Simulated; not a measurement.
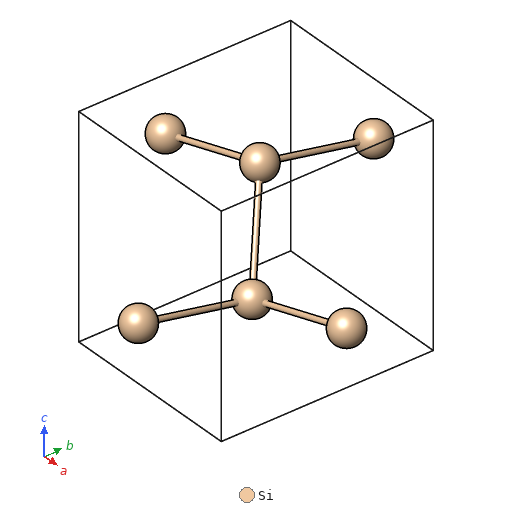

System: Si, space group Cmcm (No. 63). The picture shows the cell.

Input file:
```
crystal:
  lattice:
    - [2.872002025, -5.9827934343, 0.0]
    - [2.872002025, 5.9827934343, 0.0]
    - [0.0, 0.0, 3.8472426942]
  atoms:
    - { symbol: Si, position: [0.0111120729, 0.4015035094, 0.75] }
    - { symbol: Si, position: [0.4015035094, 0.0111120729, 0.25] }
    - { symbol: Si, position: [0.5984964906, 0.9888879271, 0.75] }
    - { symbol: Si, position: [0.9888879271, 0.5984964906, 0.25] }
    - { symbol: Si, position: [0.4439927908, 0.5560072092, 0.75] }
    - { symbol: Si, position: [0.5560072092, 0.4439927908, 0.25] }
basis:
  ecutwfc: 420
kpoints:
  mp_grid: { grid: [8, 8, 10] }
hamiltonian:
  xc: pbe
scf:
  occupations: { method: fixed }
output:
  eigenvalues: true
phonons:
  method: dfpt
  dielectric: true
  rigid_motions: translations
  eigenvectors: true
  qmesh: [1, 1, 2]
  temperatures: { t_max: 1000, t_step: 100 }
  qpath:
    path:
      - [[0.0, 0.0, 0.0], [-0.5, 0.5, 0.0], [-0.30761048, 0.69238952, 0.0]]
      - [[0.30761048, 0.30761048, 0.0], [0.0, 0.0, 0.0], [0.0, 0.0, 0.5], [0.30761048, 0.30761048, 0.5]]
      - [[-0.30761048, 0.69238952, 0.5], [-0.5, 0.5, 0.5], [-0.5, 0.5, 0.0]]
      - [[0.0, 0.0, 0.0], [0.0, 0.5, 0.0], [0.0, 0.5, 0.5], [0.0, 0.0, 0.5], [-0.5, 0.5, 0.5]]
    npoints: 8
```

Run as:
```bash
dft run input.yaml --threads 1 --pin off --max-ram 2560MiB --backend cpu --events-out ev --progress --plain --runs-dir out
```

Computed with an electronic-structure code: harmonic phonon frequencies at the irreducible points of a q mesh with atoms at rest in the given cell, q in fractions of the reciprocal cell vectors, no long-range term at q = 0, imaginary frequencies are negative, the first points where there are many; plane waves with PAW datasets. Level: PBE, no spin polarisation.

- wave cutoff: 420 eV
- k mesh: 8×8×10
- occupations: fixed
- pressure: 0 GPa
- phonon method: linear response
- q mesh: 1×1×2

What does the calculation give for the phonon frequencies at several wave vectors (in fractions of the reciprocal vectors of the given cell)?

No frequency is imaginary, so the structure is stable to these displacements at the wave vectors computed. The highest mode among the wave vectors computed lies at 523.1 cm⁻¹, at (0 0 0).

```csv
at,frequency (cm⁻¹)
(0 0 0),0.0
(0 0 0),0.0
(0 0 0),0.0
(0 0 0),48.5
(0 0 0),131.1
(0 0 0),152.6
(0 0 0),180.4
(0 0 0),318.4
(0 0 0),379.4
(0 0 0),381.2
(0 0 0),382.5
(0 0 0),432.1
(0 0 0),450.3
(0 0 0),450.5
(0 0 0),461.6
(0 0 0),484.2
(0 0 0),508.7
(0 0 0),523.1
(0 0 -0.5),144.4
(0 0 -0.5),144.4
(0 0 -0.5),174.2
(0 0 -0.5),174.2
(0 0 -0.5),194.3
(0 0 -0.5),194.3
(0 0 -0.5),257.5
(0 0 -0.5),257.5
(0 0 -0.5),364.6
(0 0 -0.5),364.6
(0 0 -0.5),392.1
(0 0 -0.5),392.1
(0 0 -0.5),422.0
(0 0 -0.5),422.0
(0 0 -0.5),431.4
(0 0 -0.5),431.4
(0 0 -0.5),505.1
(0 0 -0.5),505.1
```

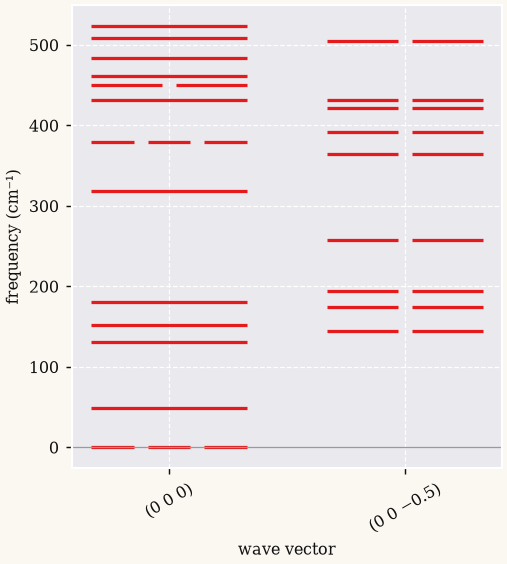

Imaginary frequencies are drawn as negative.

Limits of the calculation: a crossing between the sampled k points may be missed; response not fully shown to be converged on the k mesh.

Cost: the PBE phonon run behind this took 17 min (wall time) on one thread of Arm Neoverse V2, with a peak memory of 1.8 GiB. The host was shared with other jobs. The program was a development build.
